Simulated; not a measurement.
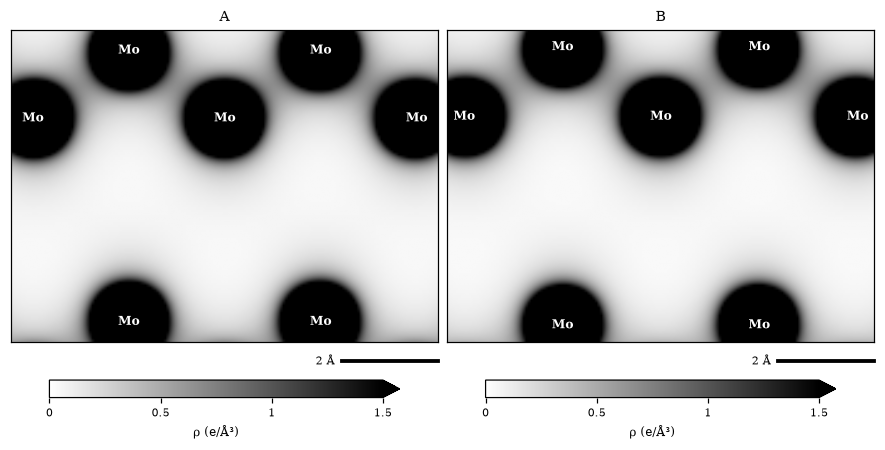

Mo. The valence charge density (pseudo) of two cells that differ in size, on the (101̄) plane of each (indices in the axes of the calculation cell), at one length scale and on one colour scale; one has 22.5 and the other 24.2 Å³ an atom.

All numbers below come from DFT, LDA (PW92), plane waves (420 eV) with PAW, scalar-relativistic.

The larger cell:

```
Mo
1.0
     0.00000    2.89209    2.89209
     2.89209    0.00000    2.89209
     2.89209    2.89209    0.00000
Mo
2
Cartesian
  0.7230 0.7230 0.7230
  5.0612 5.0612 5.0612
```

The smaller cell: a = 3.990 Å, b = 3.990 Å, c = 3.990 Å, α = 60.00°, β = 60.00°, γ = 60.00°.

> Which panel shows the smaller cell, and what does the compression change?

Panel A is the smaller cell, by 7 % in volume. From the larger cell to the smaller, the shortest Mo–Mo contact goes from 2.50 to 2.44 Å, and the density at its midpoint from 0.61 to 0.67 e/Å³; the pressure goes from −11 to −4.5 GPa.

Run times: of two timed runs behind this (inputs of 2 atoms), the shorter took 1.5 s of wall time and the longer 2 s, on 2 threads of Intel Xeon Platinum 8488C (Sapphire Rapids). The hosts were shared, and the program was a development build.
